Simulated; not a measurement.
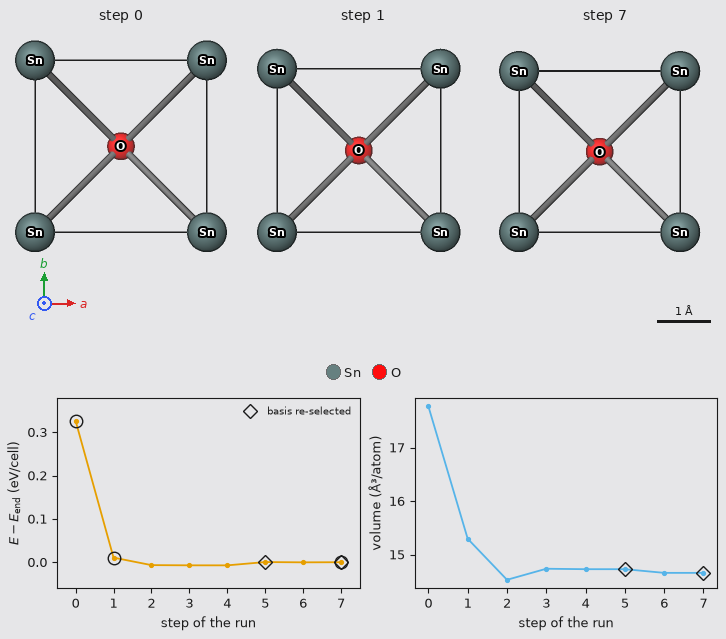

Frames of a relaxation of a crystal of SnO (built on the CsCl-221 type type), marked on the history of the run. Style: ball-and-stick. Shown: the cell of the calculation, along the c axis.

Method: DFT, PBEsol, plane waves, PAW.

Input
```yaml
crystal:
  lattice:
    - [3.28775062, 0.0, 0.0]
    - [0.0, 3.28775062, 0.0]
    - [0.0, 0.0, 3.28775062]
  atoms:
    - { symbol: Sn, position: [0.0, 0.0, 0.0] }
    - { symbol: O, position: [0.5, 0.5, 0.5] }
kpoints:
  mp_grid: { grid: [6, 6, 6] }
hamiltonian:
  xc: pbesol
scf:
  occupations: { method: fermi_dirac, width: 0.03 }
relax:
  f_tol: 0.01
  cell: {}
  max_steps: 120
output:
  write_density: true
  write_potential: true
  elf: true
  volumetric_format: npy
```

Command:
```bash
dft run input.yaml --threads 2 --pin off --max-ram 2211MiB --backend cpu --events-out ev --progress --plain --runs-dir out
```

Describe the path.

The atoms keep their places relative to the cell (all moves are under 0.005 Å). The drawn cell changes as follows: a = b = c 3.288 → 3.083 Å (−6.2 %); the volume changes by −17.5 %. Among the contacts that change: Sn1–O2 2.847 → 2.670 Å. The space group stays Pm-3m (No. 221). The energy falls by 0.326 eV per cell of the calculation in 5 accepted moves (7 points after the start). All forces vanish by symmetry, so only the cell relaxes. The pressure goes from −14.09 to 0.00 GPa. At 2 points the geometry stayed and the basis and grid were re-selected for the new cell (energy shift of 7.6 meV per cell of the calculation at most each time). Energy changes below include the shifts from bases selected anew. From step 0 to 1: volume −13.9 %, energy −0.316 eV per cell of the calculation. From step 1 to 7: volume −4.2 %, energy −10.6 meV per cell of the calculation.

Time and hardware: the PBEsol relaxation behind this (2 atoms in its input) needed 9.8 s of wall time on 2 threads of Intel Xeon at 2.5 GHz (Skylake/Cascade Lake), with a peak memory of 0.32 GiB. The host was shared, so the time is rough. The program was a development build.
